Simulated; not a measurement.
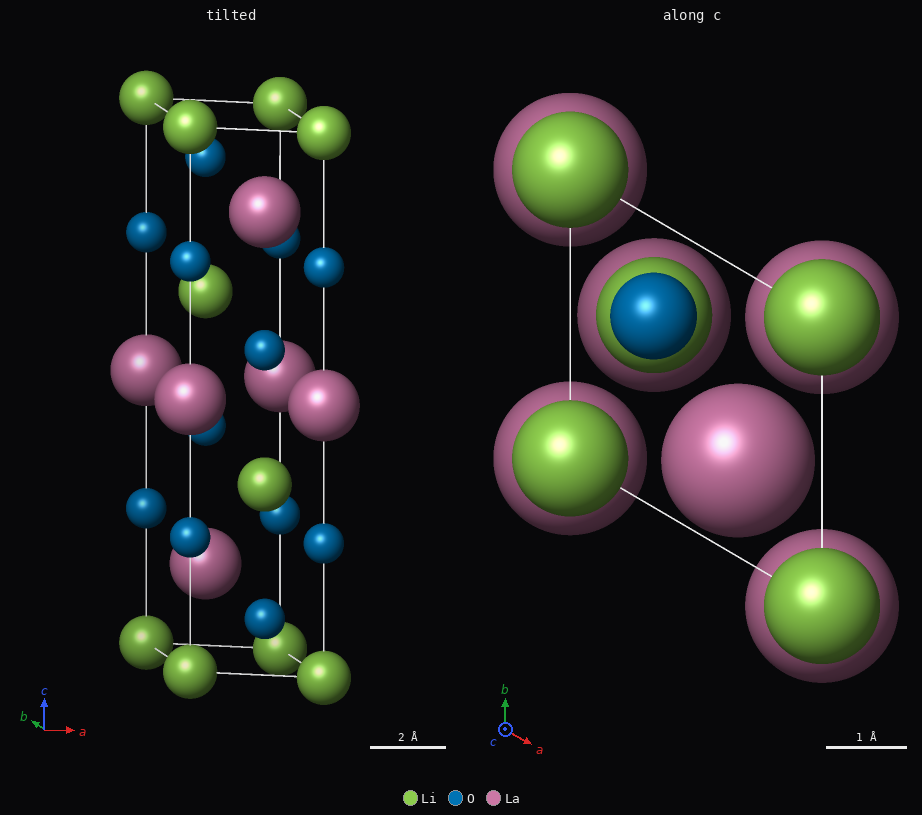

The image is a spheres-only drawing of a crystal, viewed slightly off an axis and along the c axis. One drawn cell (a repeat of the simulation cell) is framed, with atoms on its boundary repeated.

LiLaO2, a = 3.685 Å, b = 3.645 Å, c = 15.116 Å, α = 90.00°, β = 90.00°, γ = 120.37°. Strictly the space group is C2/m (No. 12, within 0.01 Å). It is a distorted form of a rhombohedral (trigonal R) structure, space group R-3m (No. 166) within 0.25 Å: α-NaFeO₂ type. The initial geometry was a structure type filled with these elements by a generator (whether the compound takes this form wasn't checked). The cell was then strained or its atoms displaced on purpose. It was the input of a calculation with the program.

This one geometry was computed with an electronic-structure code (DFT, plane waves, PAW) at three levels of theory: PBE, r2SCAN and HSE06. It was relaxed with r2SCAN and then strained.

Question: Which level gives the highest pressure at this volume, and what does that say about its equilibrium volume?

Answer: Highest: PBE (-0.3 GPa), which points to the largest equilibrium volume. Lowest, with the smallest volume: HSE06 (-2.5 GPa). Levels within 0.5 GPa of each other can't be told apart.

Question: How does the band gap change with the level of theory?

Answer: PBE: a gap of 4.12 eV, indirect; r2SCAN: a gap of 4.57 eV, indirect; HSE06: a gap of 5.47 eV, indirect.

Question: Collect the results in a table.

Answer:
| level | cutoff (eV) | k-mesh of the run's cell | gap (eV) | pressure (GPa) |
| --- | --- | --- | --- | --- |
| PBE | 420 | 8×8×8 | 4.12 | -0.3 |
| r2SCAN | 500 | 8×8×8 | 4.57 | -1.4 |
| HSE06 | 420 | 6×6×6 | 5.47 | -2.5 |

Gaps are taken on the k-mesh, the band path or extra points of each run.

Wall time of the runs with 4 atoms in the input: PBE single point, 3.2 s; r2SCAN single point, 6.7 s; HSE06 single point, 2.7 min. They ran on 4 threads of Arm Neoverse V1. Launch command: `dft run input.yaml --threads 4 --pin off --max-ram 4608MiB --backend cpu --events-out ev --progress --plain --runs-dir out`. The times give a sense of scale, and aren't a controlled comparison. The hosts were shared, and the program was a development build.
